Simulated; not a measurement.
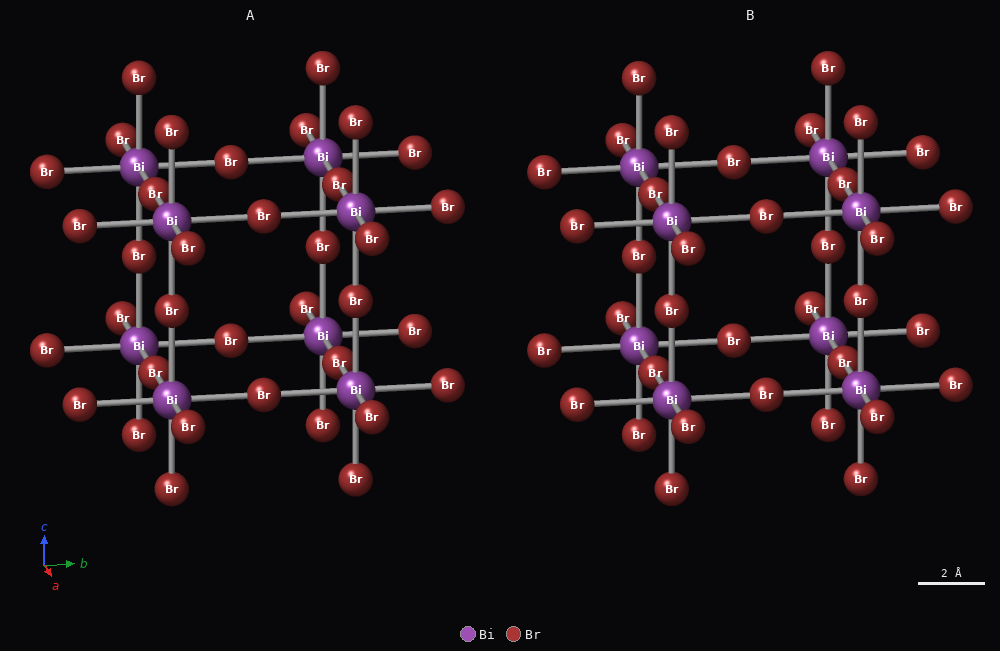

Two geometries of a crystal of BiBr3 (built on the ReO3 type): one is the relaxed structure, the other was perturbed away from it. A ball-and-stick model of the cell of the calculation, seen from a free direction.

Level of theory: DFT PBE, scalar-relativistic, plane waves, PAW. Settings: plane-wave cutoff 420 eV; k-point mesh 6 × 6 × 6; occupations gaussian; smearing width 0.05 eV; no spin polarisation.

Q: Which one is perturbed?

A: Structure B is the perturbed one. The cell is strained by +2.9 % along b and −0.1 % across it (volume +2.6 %), the atoms keeping their fractional coordinates. No relaxation follows. Among the bonded contacts that change: Bi–Br 2.871 → 2.868 to 2.954 Å. The space group (tolerance 0.01 Å) goes from Pm-3m (No. 221) to P4/mmm (No. 123). Energy change: +8.0 meV per atom. Pressure: −0.1 GPa before, −0.7 GPa after. The principal stresses (compression positive) are −1.7 GPa along b and −0.1 GPa across it. All forces vanish by symmetry.

Of two timed runs behind this (PBE single point; inputs of 4 atoms), the shorter took 2.5 s of wall time and the longer 4.3 s, on 2 threads of Arm Neoverse V2. The hosts were shared, and the program was a development build.
